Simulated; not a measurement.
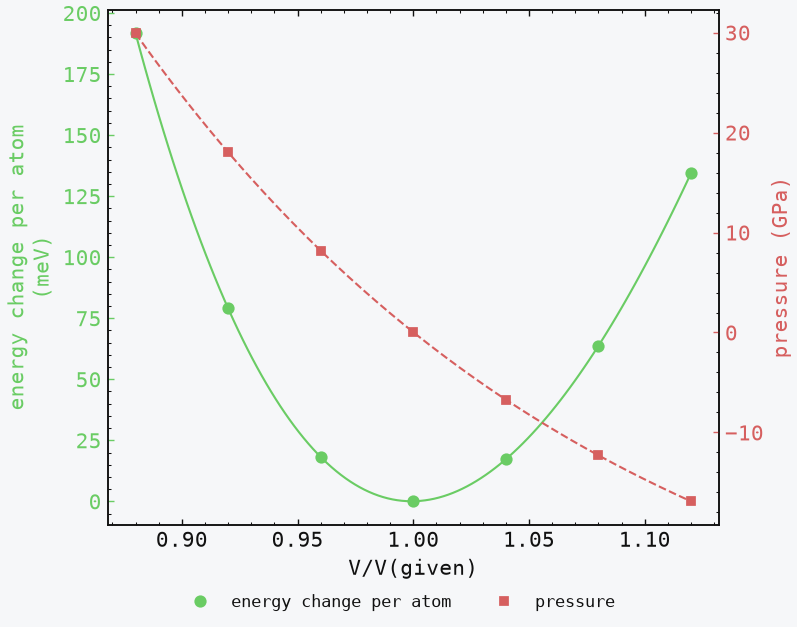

The picture above shows the energy change per atom and pressure against V/V(given) for Ta, space group P6_3/mmc (No. 194).

Structure:
```
CELL_PARAMETERS angstrom
2.95403 0.00000 0.00000
-1.47701 2.55826 0.00000
0.00000 0.00000 10.07459
ATOMIC_POSITIONS crystal
Ta 0.00000 0.00000 0.00000
Ta 0.00000 0.00000 0.50000
Ta 0.33333 0.66667 0.25000
Ta 0.66667 0.33333 0.75000
```

Computed with an electronic-structure code: plane-wave DFT, scalar-relativistic PAW made under PBE with cores redone for the functional, no dispersion; the given relaxed cell is scaled uniformly, energy at zero smearing counts from the unscaled cell, pressure at the given Fermi-Dirac smearing is positive in compression. Level: revPBE, no spin polarisation.

- wave cutoff: 420 eV
- smearing width: 0.1 eV
- k mesh: 14×14×4

V(given) is 19.03 Å³/atom.

### Give the fitted equation-of-state parameters.

A third-order Birch–Murnaghan fit gives V0 = 19.02 Å³/atom, B0 = 186 GPa and B′ = 3.7.

### What does the pressure do across the range?

It falls from 29.92 GPa at V/V(given) 0.88 to −16.89 GPa at 1.12, and changes sign near 1.00.

Run times: 7 timed runs behind this (revPBE equation of state; inputs of 4 atoms) took 3.7 to 5.8 s of wall time each (median 4.2 s), on 2 threads (processor not recorded). The program was a development build.
